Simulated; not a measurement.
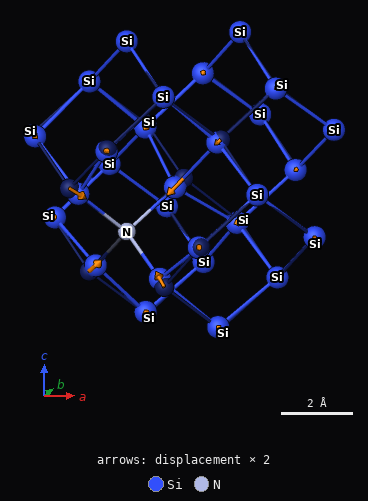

A relaxation of a defect cell of composition Si63N (cell charge −1). The starting structure is drawn faded, the final one solid; orange arrows show the displacements, 2 times their true length.

A ball-and-stick model of the atoms within 5.0 Å of the atom that moves most (axes of the cell of the calculation (origin shifted)), seen slightly off an axis.

Theory: DFT, PBEsol, PAW, plane waves. Settings: plane-wave cutoff 420 eV; k-point mesh 1 × 1 × 1; mesh shifted by (0.25, 0.25, 0.25); no spin polarisation; atoms relaxed in a fixed cell; force threshold 0.03 eV/Å; at most 80 steps.

### Which element moves most?

Silicon: up to 0.38 Å, against 0.04 Å for nitrogen.

### Describe the change and its energy.

The largest move is that of a Si atom, 0.38 Å along [−1 −1 −1]. By element the largest moves are Si 0.38 Å, N 0.04 Å. The cell stays as it was. Among the contacts that change: N–Si 2.390 → 1.983 Å, N–Si 2.387 → 2.026 Å, N–Si 2.339 → 2.033 Å, Si–Si 2.333 → 2.395 Å. Among the angles between lasting bonds that change: Si–Si–Si 111.9° → 102.9°, Si–Si–Si 108.4° → 116.2°, Si–Si–Si 109.8° → 102.9°. After 6 geometry steps the energy has fallen by 2.065 eV per cell of the calculation. Largest force component: 1.4 eV/Å at the start, 0.016 eV/Å at the end. The run took 57 s on 7 threads of Arm Neoverse-V2, peak memory 1.8 GiB.

Limits of the set-up: the cell is charged, on a uniform background, and energies carry no finite-size correction.
